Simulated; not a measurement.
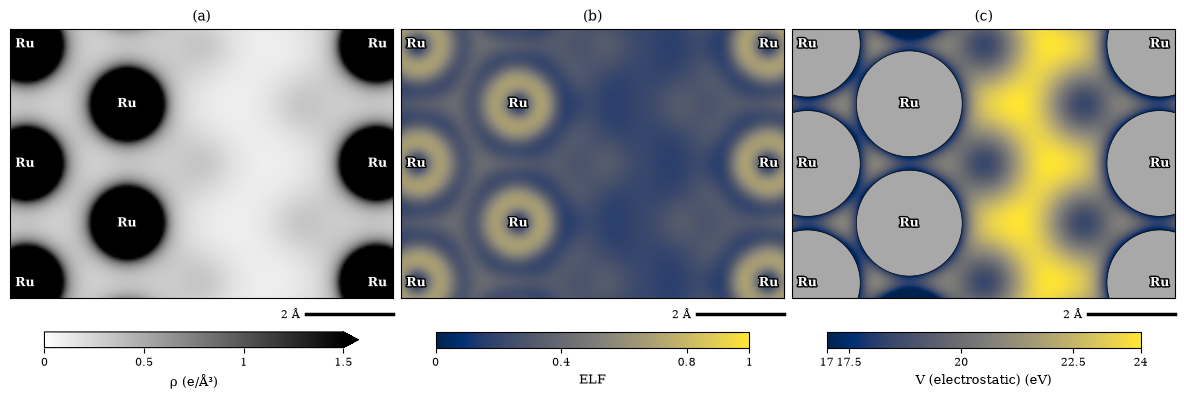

*Ru. (a) valence pseudo-density; (b) ELF; (c) electrostatic potential energy of an electron on the (100) plane of the conventional cell. Grey discs cover the atomic cores in the potential map.*

Space group Cmcm (the run itself found C2/c); set up as Ru, beta-Sn type; a generated structure, not necessarily the stable one; changed on purpose from its base cell (volume × 1.08); computed pressure about −19 GPa in this cell; computed without spin polarisation.

All numbers below come from DFT, r2SCAN, plane waves (500 eV) with PAW, scalar-relativistic.

In a PAW calculation such maps are meaningful between the atoms, not at the nuclei.

```yaml
crystal:
  lattice:
    - [0.42113, 0.42113, -2.72076]
    - [-5.76276, 5.76276, 0.00000]
    - [1.90671, 1.90671, 0.58908]
  atoms:
    - { symbol: Ru, position: [0.50000, 0.85537, 0.75000] }
    - { symbol: Ru, position: [0.00000, 0.35537, 0.75000] }
    - { symbol: Ru, position: [0.50000, 0.14463, 0.25000] }
    - { symbol: Ru, position: [0.00000, 0.64463, 0.25000] }
```

Q: Describe what can be read from this map.

A: The plane passes through Ru nuclei.
Ru–Ru (2.73 Å): the density is about 0.37 e/Å³ at the midpoint; the ELF is about 0.35 at the midpoint.
Ru–Ru (2.76 Å): the density is about 0.35 e/Å³ at the midpoint; the ELF is about 0.30 at the midpoint.
Between the atoms the lowest density in this plane is 0.1 e/Å³.
The features right at Ru lie inside the PAW spheres, where the map follows smoothed inner orbitals and isn't to be read closely.
Outside the cores the potential energy rises away from the atoms and is highest about 2.1 Å from the nearest atoms; its zero is arbitrary.

Q: Does the calculation make it a metal, or give it a gap?

A: It is gapless in this calculation (a metal or semimetal).

Run time: the r2SCAN equation of state behind this (2 atoms in its input) needed 2.6 min (wall time) on one thread of Intel Xeon Platinum 8259CL (Skylake/Cascade Lake). Command: `dft run input.yaml --threads 1 --pin off --max-ram 3584MiB --backend cpu --events-out ev --progress --plain --runs-dir out`. The host was shared, and the program was a development build.
